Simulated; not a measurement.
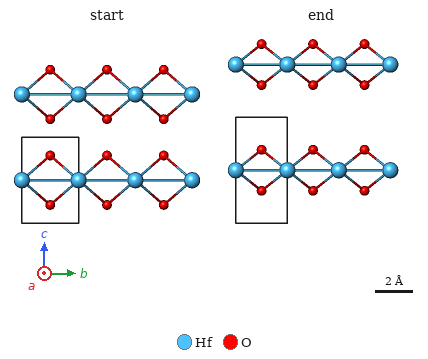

The structure of solid HfO$_{2}$ (a generated structure, set up in P4/mmm) (coarse preliminary run) before (left) and after (right) a relaxation, at one scale.

The picture is a ball-and-stick view of the cell of the calculation, repeated 1 × 3 × 2 with one cell outlined, seen along the a axis.

Level of theory: DFT PBE, scalar-relativistic, plane waves, PAW. Settings: plane-wave cutoff 420 eV; k-point mesh 6 × 6 × 4; occupations gaussian; smearing width 0.1 eV; no spin polarisation; cell and atoms relaxed; force threshold 0.04 eV/Å; at most 70 steps.

Question: What changed between the two?

Answer: Over 12 accepted moves (17 points after the start) the energy falls by 2.643 eV per cell of the calculation. Largest force component: 4.6 eV/Å at the start, 0.0092 eV/Å at the end. The pressure goes from −28.69 to 0.20 GPa. The line search rejected the trial step at point 13 of the run, counted from 0. The SCF was repeated 4 times at an unchanged geometry on a basis and grid sized afresh for the cell, which shifted the energy by 14.7 meV per cell of the calculation at most. The largest moves relative to the cell, 0.54 Å, are those of O atoms. Hf stays in place. The volume changes by +1.3 %, with a = b 3.082 → 2.795 Å (−9.3 %), c 4.660 → 5.740 Å (+23.2 %). Some distances before and after: Hf–O 2.560 → 2.269 Å, Hf–Hf 3.082 → 2.795 Å. Bond angles that change, for instance: Hf–O–Hf 116.7° → 121.1°. The space group stays P4/mmm (No. 123).

The PBE cell relaxation behind this (3 atoms in its input) needed 2 min (wall time) on one thread of Intel Xeon at 2.5 GHz (Skylake/Cascade Lake), with a peak memory of 0.36 GiB. Launch command: `dft run input.yaml --threads 1 --pin off --max-ram 2560MiB --backend cpu --events-out ev --progress --plain --runs-dir out`. The host was shared, and the program was a development build.
